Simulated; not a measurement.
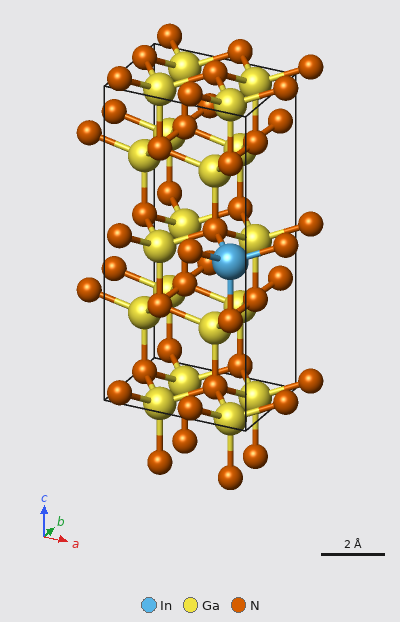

Fig. 1: The structure as given in the input (ball-and-stick view of the cell of the calculation, seen slightly off an axis; bonded neighbours outside the cell are drawn too). Near neighbours in the crystal (not all of them lie inside the picture): In has 4 N at 1.95 Å; Ga has 4 N at 1.95 Å; N has 3 Ga at 1.95 Å and 1 In at 1.95 Å; N has 4 Ga at 1.95 Å.

**InGa₁₅N₁₆: single-point calculation (part 1 of 2)**

- system: InGa₁₅N₁₆ (P3m1, 32 atoms in the cell)
- method: DFT PBEsol, scalar-relativistic, plane waves, PAW, no spin polarisation

The structure was built on a prototype by a generator; it need not be a known phase. Figures and captions count atoms from 1; the log counts them from 0 in places.

## Input
```yaml
crystal:
  lattice:
    - [6.38596421, 0.0, 0.0]
    - [-3.19298211, -5.53040724, 0.0]
    - [0.0, 0.0, -10.3741796]
  atoms:
    - { symbol: In, position: [0.83333333, 0.16666667, 0.5] }
    - { symbol: Ga, position: [0.83333333, 0.16666667, 0.0] }
    - { symbol: Ga, position: [0.33333333, 0.16666667, 0.5] }
    - { symbol: Ga, position: [0.33333333, 0.16666667, 0.0] }
    - { symbol: Ga, position: [0.83333333, 0.66666667, 0.5] }
    - { symbol: Ga, position: [0.83333333, 0.66666667, 0.0] }
    - { symbol: Ga, position: [0.33333333, 0.66666667, 0.5] }
    - { symbol: Ga, position: [0.33333333, 0.66666667, 0.0] }
    - { symbol: Ga, position: [0.16666667, 0.33333333, 0.25] }
    - { symbol: Ga, position: [0.16666667, 0.33333333, 0.75] }
    - { symbol: Ga, position: [0.66666667, 0.33333333, 0.25] }
    - { symbol: Ga, position: [0.66666667, 0.33333333, 0.75] }
    - { symbol: Ga, position: [0.16666667, 0.83333333, 0.25] }
    - { symbol: Ga, position: [0.16666667, 0.83333333, 0.75] }
    - { symbol: Ga, position: [0.66666667, 0.83333333, 0.25] }
    - { symbol: Ga, position: [0.66666667, 0.83333333, 0.75] }
    - { symbol: "N", position: [0.83333333, 0.16666667, 0.3125] }
    - { symbol: "N", position: [0.83333333, 0.16666667, 0.8125] }
    - { symbol: "N", position: [0.33333333, 0.16666667, 0.3125] }
    - { symbol: "N", position: [0.33333333, 0.16666667, 0.8125] }
    - { symbol: "N", position: [0.83333333, 0.66666667, 0.3125] }
    - { symbol: "N", position: [0.83333333, 0.66666667, 0.8125] }
    - { symbol: "N", position: [0.33333333, 0.66666667, 0.3125] }
    - { symbol: "N", position: [0.33333333, 0.66666667, 0.8125] }
    - { symbol: "N", position: [0.16666667, 0.33333333, 0.0625] }
    - { symbol: "N", position: [0.16666667, 0.33333333, 0.5625] }
    - { symbol: "N", position: [0.66666667, 0.33333333, 0.0625] }
    - { symbol: "N", position: [0.66666667, 0.33333333, 0.5625] }
    - { symbol: "N", position: [0.16666667, 0.83333333, 0.0625] }
    - { symbol: "N", position: [0.16666667, 0.83333333, 0.5625] }
    - { symbol: "N", position: [0.66666667, 0.83333333, 0.0625] }
    - { symbol: "N", position: [0.66666667, 0.83333333, 0.5625] }
basis:
  ecutwfc: 420
kpoints:
  mp_grid: { grid: [3, 3, 2] }
hamiltonian:
  xc: pbesol
scf:
  occupations: { method: gaussian, width: 0.1 }
output:
  forces: true
  stress: true
  eigenvalues: true
```

Launched with:
```bash
dft run input.yaml --threads 8 --pin off --max-ram 22528MiB --backend cpu --events-out ev --progress --plain --runs-dir out
```

## Output
```
Engine: dft, x86_64-unknown-linux-gnu
Pseudopotentials: kind: paw
Pseudopotential: In, paw, valence charge 13, recommended cutoff 420 eV (normal), In.paw
Pseudopotential: Ga, paw, valence charge 13, recommended cutoff 420 eV (normal), Ga.paw
Pseudopotential: N, paw, valence charge 5, recommended cutoff 420 eV (normal), N.paw
Functional definition: PBEsol
  exchange = pbesol_x
  correlation = pbesol_c
Crystal: 32 atoms, lattice volume = 366.385 Å³
Basis set: ecut = 420 eV, 7199 PW (Γ), exchange–correlation on 90×90×144 points (8 copies of the dense FFT grid, shifted against one another)
Bands: 176, of which v1, the nominal top of the filled ones, is band 144 counted from 1 (143 counted from 0)
Symmetry: 6 space group operations
Space group: P3m1 (ITA 156), of the structure as read, at distance tolerance 7.2e-5 Å
k-points: 6 of 18 (time reversal used)
Non-local potential: In, projectors of the file, l = 0: 2, l = 1: 2, l = 2: 2, l = 3: 2
Non-local potential: Ga, projectors of the file, l = 0: 2, l = 1: 2, l = 2: 3, l = 3: 1
Non-local potential: N, projectors of the file, l = 0: 2, l = 1: 2, l = 2: 1
PAW form: soft (Blöchl's): semilocal exchange-correlation on the pseudo side does not see the compensation charge
PAW frozen core: In, regenerated for the run's functional, and the local potential with it (the file was generated under x = pbe(κ = 0.804, μ = 0.2195149727645171), c = pbe(β = 0.06672455060314922))
PAW frozen core: Ga, regenerated for the run's functional, and the local potential with it (the file was generated under x = pbe(κ = 0.804, μ = 0.2195149727645171), c = pbe(β = 0.06672455060314922))
PAW frozen core: N, regenerated for the run's functional, and the local potential with it (the file was generated under x = pbe(κ = 0.804, μ = 0.2195149727645171), c = pbe(β = 0.06672455060314922))
PAW one-centre angular grid: In, 590 points (default); XC on 64 Gauss nodes
PAW one-centre angular grid: Ga, 590 points (default); XC on 64 Gauss nodes
PAW one-centre angular grid: N, 110 points (default); XC on 64 Gauss nodes
Initial density: superposition of atomic densities (neutral atoms: chi_scale 0, normalization atom), corrected by the library's trained network
Initial wavefunctions: pseudopotential atomic-orbital guess
Functional: x = pbesol(κ = 0.804, μ = 0.12345679012345678), c = pbesol(β = 0.046)
SCF iter   1: F=—  HF=-67745.264528 eV  |F-HF|=—  |Δ(HF+E_count)|=         —  Δρ=1.26e-2  dr2=5.68e-1  ethr=1.77e-3  ⟨swp⟩=5.3  Hψ=3742  notcnv=0  defer=29
preconditioner: auto → Resta (q_TF=auto, 2.621 Å⁻¹)  ε∞=5.0  [insulator: Δε(μ)=1.603 eV  Ē_g=16.453 eV  σ=0.100 eV  W_gap=1.00  n_scr=110 (ndim 8)  ℏωp=32.9 eV  f_vac=0.007  D(μ)=0.00/eV (n_scr^D=0)  ε∞_Penn≈5.0]
SCF iter   2: F=—  HF=-67745.101638 eV  |F-HF|=—  |Δ(HF+E_count)|=   1.63e-1  Δρ=1.97e-3  dr2=1.43e-2  ethr=1.97e-4  ⟨swp⟩=2.0  Hψ=1460  notcnv=0  defer=141
SCF iter   3: F=—  HF=-67745.099551 eV  |F-HF|=—  |Δ(HF+E_count)|=   2.09e-3  Δρ=8.91e-4  dr2=2.35e-3  ethr=4.95e-6  ⟨swp⟩=2.0  Hψ=1257  notcnv=0  defer=81
automatic band count: iteration 3 solves 166 bands in place of 176: the levels show a gap, and the empty bands left out lie too high to hold charge; the band table lists the bands solved (type scf.n_extra_bands for more)
SCF iter   4: F=—  HF=-67745.099654 eV  |F-HF|=—  |Δ(HF+E_count)|=   1.04e-4  Δρ=2.54e-4  dr2=2.36e-4  ethr=8.17e-7  ⟨swp⟩=2.5  Hψ=1796  notcnv=0  defer=81
SCF iter   5: F=—  HF=-67745.099540 eV  |F-HF|=—  |Δ(HF+E_count)|=   1.14e-4  Δρ=1.11e-4  dr2=3.18e-5  ethr=8.20e-8  ⟨swp⟩=2.0  Hψ=1762  notcnv=0  defer=81
SCF iter   6: F=—  HF=-67745.099430 eV  |F-HF|=—  |Δ(HF+E_count)|=   1.10e-4  Δρ=3.12e-5  dr2=3.16e-6  ethr=1.10e-8  ⟨swp⟩=2.0  Hψ=1686  notcnv=0  defer=81
SCF iter   7: F=—  HF=-67745.099432 eV  |F-HF|=—  |Δ(HF+E_count)|=   1.59e-6  Δρ=1.25e-5  dr2=5.35e-7  ethr=1.10e-9  ⟨swp⟩=2.0  Hψ=1764  notcnv=0  defer=81
SCF iter   8: F=-67745.099432 eV  HF=-67745.099432 eV  |F-HF|=4.48e-8  |Δ(HF+E_count)|=   6.10e-9  Δρ=3.98e-6  dr2=4.67e-8  ethr=3.47e-11  ⟨swp⟩=10.5  Hψ=4328  notcnv=0
SCF 1 converged in 8 iterations: F = -67745.099432 eV  dr2 = 4.67e-8
  greatest PAW one-centre occupation: 0.995 electrons in one spin orbital (limit 2), on the Ga atom at site 4 (counted from 0), in its partial waves of l = 2
```

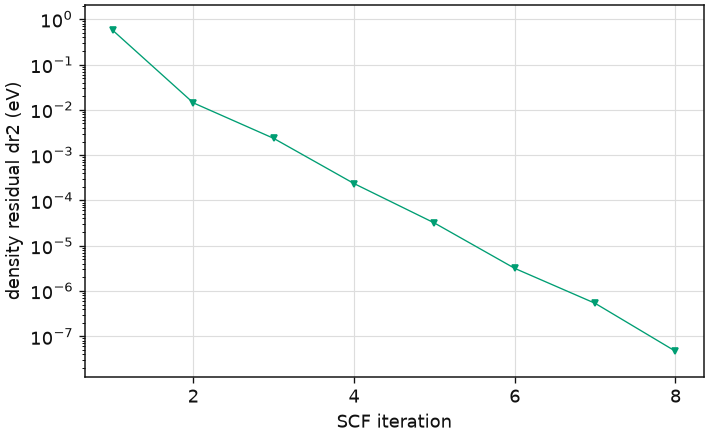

Fig. 2: Convergence of the self-consistent field: density residual dr2 against the SCF iteration. The residual falls at every step.

```
SCF converged after 8 iterations
Free energy (F): -67745.099432 eV
Harris-Foulkes:  -67745.099432 eV  (|F-HF|=4.48e-8)
Internal energy: -67745.099432 eV  (E = F + TS)
E sigma→0 (E₀):  -67745.099432 eV
Fermi energy:    10.753840 eV
--- Per-component energies (eV) ---
  E_band       = -44.436646
  E_kinetic    = 4086.582754
  E_local      = -30366.263748  (includes V_loc(G=0)·N_el)
  E_nonlocal   = 7551.674791
  E_hartree    = 13878.980890
  E_xc         = -2190.832797
  E_vxc        = -2187.305905  (∫ρ·V_xc dr)
  E_paw        = -35351.817739  (= ΣΔE_a)
  E_vpaw       = -6887.086567  (= ΣTr[D̂ρ^β])
  E_aug_tail   = 0.001029  (compensation charges beyond the density's cutoff)
  E_ewald      = -25367.054763
  E_core_change = 13.630151  (= ΣΔE_core)
  E_smearing   = -0.000000  (= −TS)
  E_closure    = -0.000000  (closes the sum)
  Σ components = -67745.099432   (vs F -67745.099432, Δ=0.00e0)
--- Forces (eV/Å), atoms counted from 1 ---
  atom   1  In     0.00000000    -0.00000000    -0.28809864
  atom   2  Ga    -0.00000000    -0.00000000    -0.19636846
  atom   3  Ga    -0.00000000    -0.25809615    -0.30106763
  atom   4  Ga    -0.00000000    -0.00597659    -0.10954369
  atom   5  Ga    -0.22351783     0.12904808    -0.30106763
  atom   6  Ga    -0.00517588     0.00298830    -0.10954369
  atom   7  Ga     0.22351783     0.12904808    -0.30106763
  atom   8  Ga     0.00517588     0.00298830    -0.10954369
  atom   9  Ga    -0.04049549     0.02338008     0.06237217
  atom  10  Ga     0.18456670    -0.10655963    -0.12250602
  atom  11  Ga     0.04049549     0.02338008     0.06237217
  atom  12  Ga    -0.18456670    -0.10655963    -0.12250602
  atom  13  Ga     0.00000000     0.00000000    -0.06714353
  atom  14  Ga     0.00000000     0.00000000    -0.19584863
  atom  15  Ga    -0.00000000    -0.04676017     0.06237217
  atom  16  Ga     0.00000000     0.21311926    -0.12250602
  atom  17  N      0.00000000    -0.00000000     3.95818537
  atom  18  N      0.00000000    -0.00000000     0.19908941
  atom  19  N      0.00000000     0.02191565     0.09617791
  atom  20  N      0.00000000     0.03108347     0.09766271
  atom  21  N      0.01897951    -0.01095782     0.09617791
  atom  22  N      0.02691908    -0.01554174     0.09766271
  atom  23  N     -0.01897951    -0.01095782     0.09617791
  atom  24  N     -0.02691908    -0.01554174     0.09766271
  atom  25  N      0.02070099    -0.01195172     0.14418199
  atom  26  N      2.95643757    -1.70690003    -1.08663588
  atom  27  N     -0.02070099    -0.01195172     0.14418199
  atom  28  N     -2.95643757    -1.70690002    -1.08663588
  atom  29  N      0.00000000     0.00000000     0.09282179
  atom  30  N     -0.00000000     0.00000000     0.15536315
  atom  31  N      0.00000000     0.02390345     0.14418199
  atom  32  N      0.00000000     3.41380005    -1.08663588
  max |Σ_I F_I| component: 7.49e-5 eV/Å
--- Stress (GPa, compression-positive) ---
        3.035341      -0.000000      -0.000000
       -0.000000       3.035341       0.000000
        0.000000       0.000000       5.033236
  P = ⅓ Tr σ = 3.7013 GPa (37.013 kbar)
--- Band table (eV; the first three rows and the last of 6) ---
```

Time and hardware: a run of the PBEsol single point behind this (32 atoms in its input) took 4.4 s of wall time on 8 threads of Intel Xeon 6975P-C (Granite Rapids), with a peak memory of 1.9 GiB. The host was shared, so the time is rough. The program was a development build.
